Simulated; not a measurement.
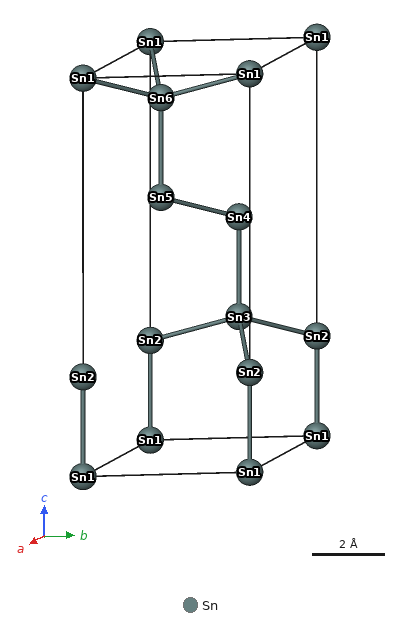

Fig. 1: The structure as given in the input (ball-and-stick view of the cell of the calculation, seen slightly off an axis; atoms are numbered from 1 in the order of the input). Near neighbours in the crystal (not all of them lie inside the picture): Sn has 4 Sn at 2.88 Å.

# Mending a single-point calculation on Sn

System: Sn (6 atoms in the cell).
Method of the first run: DFT, PBE, plane waves, PAW, no spin polarisation.

The structure was built on a prototype by a generator; it need not be a known phase. Some settings of this run were made unusual or wrong on purpose. Text and figures count atoms from 1; the logs count them from 0 in places.

## The input, the first run
```yaml
crystal:
  lattice:
    - [4.7079925073, 0.0, 0.0]
    - [-2.3539962536, 4.0772411121, 0.0]
    - [0.0, 0.0, 11.5152963145]
  atoms:
    - { symbol: Sn, position: [0.0, 0.0, -0.0001322399] }
    - { symbol: Sn, position: [0.0, 0.0, 0.2501322399] }
    - { symbol: Sn, position: [0.3333333333, 0.6666666667, 0.3332010934] }
    - { symbol: Sn, position: [0.3333333333, 0.6666666667, 0.5834655733] }
    - { symbol: Sn, position: [0.6666666667, 0.3333333333, 0.6665344267] }
    - { symbol: Sn, position: [0.6666666667, 0.3333333333, 0.9167989066] }
basis:
  ecutwfc: 420
  ecutrho_ratio: 1
kpoints:
  mp_grid: { grid: [21, 21, 8] }
hamiltonian:
  xc: pbe
scf:
  occupations: { method: gaussian, width: 0.1 }
  max_iter: 60
output:
  forces: true
  eigenvalues: true
  stress: true
```

Command:
```bash
dft run input.yaml --threads 1 --pin off --max-ram 2560MiB --backend cpu --events-out ev --progress --plain --runs-dir out
```

Hardware: 1 thread of Arm Neoverse V2, 112 GiB of memory available, shared host.

## Output, shortened to warnings, some set-up lines, iterations and results (the first run)
```
Warning: basis.ecutrho_ratio = 1 (ecutrho = 420 eV) is below the records' recommended 1680 eV
Basis set: ecut = 420 eV, 4341 PW (Γ), exchange–correlation on 48×48×120 points (8 copies of the dense FFT grid, shifted against one another)
Symmetry: 36 space group operations
k-points: 351 of 3528
Initial density: superposition of atomic densities (neutral atoms: chi_scale 0, normalization atom), corrected by the library's trained network
[...]
SCF iter   1: F=—  HF=-36145.618624 eV  |F-HF|=—  |Δ(HF+E_count)|=         —  Δρ=7.77e-4  dr2=2.20e-3  ethr=1.77e-3  ⟨swp⟩=8.1  Hψ=79011  notcnv=0  defer=1
SCF iter   2: F=—  HF=-36145.618193 eV  |F-HF|=—  |Δ(HF+E_count)|=   4.32e-4  Δρ=3.15e-4  dr2=2.75e-4  ethr=2.62e-6  ⟨swp⟩=2.1  Hψ=35594  notcnv=0  defer=2
SCF iter   3: F=—  HF=-36145.618085 eV  |F-HF|=—  |Δ(HF+E_count)|=   1.07e-4  Δρ=1.56e-4  dr2=4.27e-5  ethr=3.27e-7  ⟨swp⟩=2.0  Hψ=31481  notcnv=0  defer=2
SCF iter   4: F=—  HF=-36145.618210 eV  |F-HF|=—  |Δ(HF+E_count)|=   1.24e-4  Δρ=2.79e-5  dr2=1.54e-6  ethr=5.09e-8  ⟨swp⟩=2.0  Hψ=31491  notcnv=0  defer=2
SCF iter   5: F=-36145.618210 eV  HF=-36145.618210 eV  |F-HF|=2.23e-9  |Δ(HF+E_count)|=   2.99e-7  Δρ=2.77e-6  dr2=2.09e-8  ethr=1.83e-9  ⟨swp⟩=2.0  Hψ=31464  notcnv=0  …
SCF iter   6: F=-36145.618210 eV  HF=-36145.618210 eV  |F-HF|=8.66e-10  |Δ(HF+E_count)|=   8.30e-9  Δρ=6.17e-7  dr2=1.28e-9  ethr=2.49e-11  ⟨swp⟩=8.5  Hψ=77207  notcnv=0
SCF 1 converged in 6 iterations: F = -36145.618210 eV  dr2 = 1.28e-9
SCF converged after 6 iterations
Free energy (F): -36145.618210 eV
Harris-Foulkes:  -36145.618210 eV  (|F-HF|=8.66e-10)
Internal energy: -36145.616132 eV  (E = F + TS)
E sigma→0 (E₀):  -36145.617171 eV
Entropy (-TS):   -0.002078 eV (-0.346 meV/atom)
Fermi energy:    6.938920 eV
--- Per-component energies (eV) ---
  E_band       = -810.354951
  E_kinetic    = 1120.604387
  E_local      = -7183.646151  (includes V_loc(G=0)·N_el)
  E_nonlocal   = -193.349201
  E_hartree    = 4080.949742
  E_xc         = -2291.109808
  E_vxc        = -571.229386  (∫ρ·V_xc dr)
  E_paw        = -24825.420611  (= ΣΔE_a)
  E_vpaw       = -2144.631728  (= ΣTr[D̂ρ^β])
  E_aug_tail   = -0.002697  (compensation charges beyond the density's cutoff)
  E_ewald      = -6853.641792
  E_smearing   = -0.002078  (= −TS)
  E_closure    = -0.000000  (closes the sum)
  Σ components = -36145.618210   (vs F -36145.618210, Δ=0.00e0)
--- Forces (eV/Å), atoms counted from 1 ---
  atom   1  Sn    -0.00000000    -0.00000000     0.00880590
  atom   2  Sn     0.00000000     0.00000000    -0.00880590
  atom   3  Sn    -0.00000000    -0.00000000     0.00880590
  atom   4  Sn     0.00000000     0.00000000    -0.00880590
  atom   5  Sn    -0.00000000    -0.00000000     0.00880590
  atom   6  Sn     0.00000000     0.00000000    -0.00880590
  max |Σ_I F_I| component: 3.08e-17 eV/Å
--- Stress (GPa, compression-positive) ---
        0.022333      -0.000000      -0.000000
       -0.000000       0.022333       0.000000
       -0.000000      -0.000000       0.077945
  P = ⅓ Tr σ = 0.0409 GPa (0.409 kbar)
settings of this run that can trade accuracy for cost: basis.ecutrho_ratio < 4. Do not mix this run's numbers with those of runs without the same settings; the input reference describes each key
```

What went wrong, and how is the input to be mended?

The input was spoiled on purpose: a density cutoff below the usual four times the waves' (`basis.ecutrho_ratio`). The density grid cannot represent the products of the waves. The run converged all the same; its numbers are those of the faulty input and shouldn't be used. Warnings of the run: the cutoff is below the recommended one.

A run of the same system that converges differs from this input as follows (lines with − go, lines with + come):
```diff
-  ecutrho_ratio: 1
-  max_iter: 60
```

## Output, shortened to warnings, some set-up lines, iterations and results (the second run)
```
Basis set: ecut = 420 eV, 4341 PW (Γ), exchange–correlation on 64×64×160 points (8 copies of the dense FFT grid, shifted against one another)
Symmetry: 36 space group operations
k-points: 351 of 3528
Initial density: superposition of atomic densities (neutral atoms: chi_scale 0, normalization atom), corrected by the library's trained network
[...]
SCF iter   1: F=—  HF=-36145.277335 eV  |F-HF|=—  |Δ(HF+E_count)|=         —  Δρ=7.72e-4  dr2=2.95e-3  ethr=1.77e-3  ⟨swp⟩=8.1  Hψ=78373  notcnv=0  defer=1
SCF iter   2: F=—  HF=-36145.276693 eV  |F-HF|=—  |Δ(HF+E_count)|=   6.42e-4  Δρ=2.07e-4  dr2=1.28e-4  ethr=3.51e-6  ⟨swp⟩=2.0  Hψ=35559  notcnv=0  defer=2
SCF iter   3: F=—  HF=-36145.276732 eV  |F-HF|=—  |Δ(HF+E_count)|=   3.85e-5  Δρ=1.32e-4  dr2=3.52e-5  ethr=1.53e-7  ⟨swp⟩=2.0  Hψ=31490  notcnv=0  defer=2
SCF iter   4: F=—  HF=-36145.276738 eV  |F-HF|=—  |Δ(HF+E_count)|=   6.67e-6  Δρ=1.44e-5  dr2=1.23e-6  ethr=4.19e-8  ⟨swp⟩=2.0  Hψ=31460  notcnv=0  defer=2
SCF iter   5: F=-36145.276739 eV  HF=-36145.276739 eV  |F-HF|=2.15e-8  |Δ(HF+E_count)|=   7.29e-7  Δρ=2.41e-6  dr2=2.62e-8  ethr=1.47e-9  ⟨swp⟩=3.0  Hψ=31775  notcnv=0  …
SCF iter   6: F=-36145.276739 eV  HF=-36145.276739 eV  |F-HF|=2.66e-9  |Δ(HF+E_count)|=   3.20e-8  Δρ=1.17e-6  dr2=3.72e-9  ethr=3.12e-11  ⟨swp⟩=8.8  Hψ=78012  notcnv=0
SCF 1 converged in 6 iterations: F = -36145.276739 eV  dr2 = 3.72e-9
SCF converged after 6 iterations
Free energy (F): -36145.276739 eV
Harris-Foulkes:  -36145.276739 eV  (|F-HF|=2.66e-9)
Internal energy: -36145.274677 eV  (E = F + TS)
E sigma→0 (E₀):  -36145.275708 eV
Entropy (-TS):   -0.002062 eV (-0.344 meV/atom)
Fermi energy:    6.917371 eV
--- Per-component energies (eV) ---
  E_band       = -810.392924
  E_kinetic    = 1119.014305
  E_local      = -7182.157483  (includes V_loc(G=0)·N_el)
  E_nonlocal   = -192.494142
  E_hartree    = 4080.228084
  E_xc         = -2290.422481
  E_vxc        = -570.434272  (∫ρ·V_xc dr)
  E_paw        = -24825.801164  (= ΣΔE_a)
  E_vpaw       = -2144.776336  (= ΣTr[D̂ρ^β])
  E_aug_tail   = -0.000002  (compensation charges beyond the density's cutoff)
  E_ewald      = -6853.641792
  E_smearing   = -0.002062  (= −TS)
  E_closure    = -0.000000  (closes the sum)
  Σ components = -36145.276739   (vs F -36145.276739, Δ=0.00e0)
--- Forces (eV/Å), atoms counted from 1 ---
  atom   1  Sn    -0.00000000    -0.00000000     0.00898817
  atom   2  Sn     0.00000000     0.00000000    -0.00898817
  atom   3  Sn    -0.00000000    -0.00000000     0.00898817
  atom   4  Sn     0.00000000     0.00000000    -0.00898817
  atom   5  Sn    -0.00000000    -0.00000000     0.00898817
  atom   6  Sn     0.00000000     0.00000000    -0.00898817
  max |Σ_I F_I| component: 2.47e-17 eV/Å
--- Stress (GPa, compression-positive) ---
       -0.029922      -0.000000      -0.000000
       -0.000000      -0.029922       0.000000
       -0.000000      -0.000000       0.017682
  P = ⅓ Tr σ = -0.0141 GPa (-0.141 kbar)
```

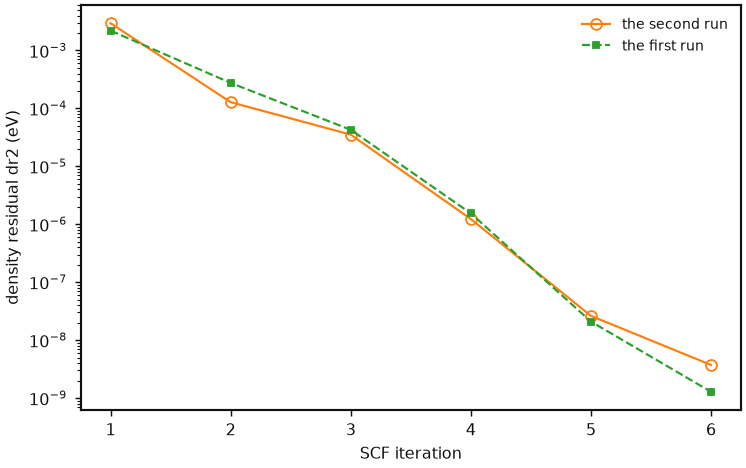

Fig. 2: Convergence of the two runs: density residual dr2 against the SCF iteration. The second run takes 6 iterations in all, and the first run takes 6.

## The two runs side by side

```csv
quantity,the first run,the second run
outcome,converged,converged
free energy per atom (eV),−6024.2697,−6024.2128
gap on the mesh (eV),0.00,0.00
pressure (GPa),0.04,−0.01
largest force (eV/Å),0.009,0.009
SCF iterations,6,6
irreducible k-points,351,351
plane waves at Γ,4341,4341
wall time (shared host),4.6 min,2.6 min
```

The free energy of the second run is 56.9 meV per atom higher, which comes mainly from the change of cutoff or grids; a solver setting shouldn't move a converged energy. The number of SCF iterations is the same. On the same kind of shared host the second run took about 0.56 times as long.
